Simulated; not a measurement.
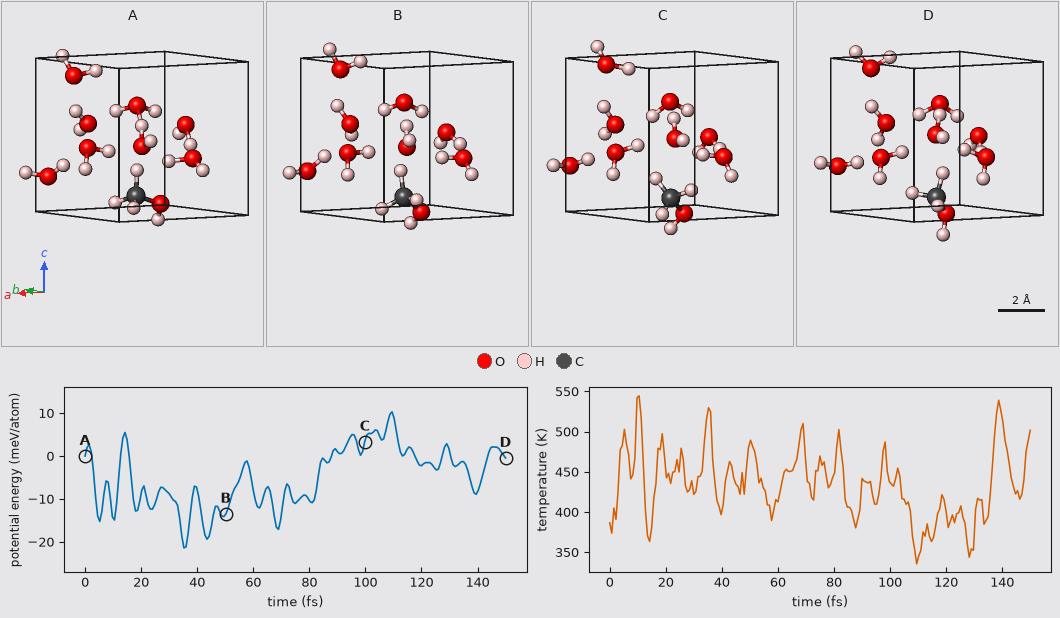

A Born-Oppenheimer molecular dynamics run of a periodic cell with 8 H2O + 1 CH3OH at 0.953 g/cm³, 150 fs long. It starts from the last geometry of an earlier run, with fresh velocities. Frames (A at 0 fs, B at 50 fs, C at 100 fs, D at 150 fs) and the history of the run. Style: ball-and-stick. Shown: the simulation cell, from a free direction. Atoms that leave the cell re-enter on the other side.

Method: DFT LDA, scalar-relativistic, plane waves, PAW. Settings: plane-wave cutoff 420 eV; k-point mesh 1 × 1 × 1; Fermi-Dirac smearing 0.05 eV; low-accuracy preset; Langevin thermostat (NVT); set temperature 400 K; time step 0.75 fs; H given the mass 2.014 u; friction 0.02 per fs.

Describe the run.

Answer. In the second half of the run the atoms are, in the root-mean-square, this far from where they began (common drift taken out): H 0.77 Å, O 0.51 Å, C 0.31 Å. The heavy atoms stay within a fraction of a molecule's size of their starting places; so short a run doesn't tell a liquid from a solid. Bond changes: one H–O bond breaks at about 56 fs. Over the second half the temperature averages 422 K (spread ±43 K). The potential energy in the second half lies on average 0.5 meV per atom below the first frame. The self-consistency threshold is loose, so the forces are noisy.

Limits of the set-up: the program's low-accuracy preset was used; masses were changed (H 2.014 u), which shifts the vibrations; the periodic images lie only 6.7 Å apart, so the values are limited by the cell's size.

Timing: the LDA dynamics run behind this (30 atoms in its input) took 1.9 min of wall time on one thread of Arm Neoverse V1, with a peak memory of 0.33 GiB. Command: `dft run input.yaml --threads 1 --pin off --max-ram 3072MiB --backend cpu --events-out ev --progress --plain --runs-dir out`. The host was shared with other jobs. The program was a development build.
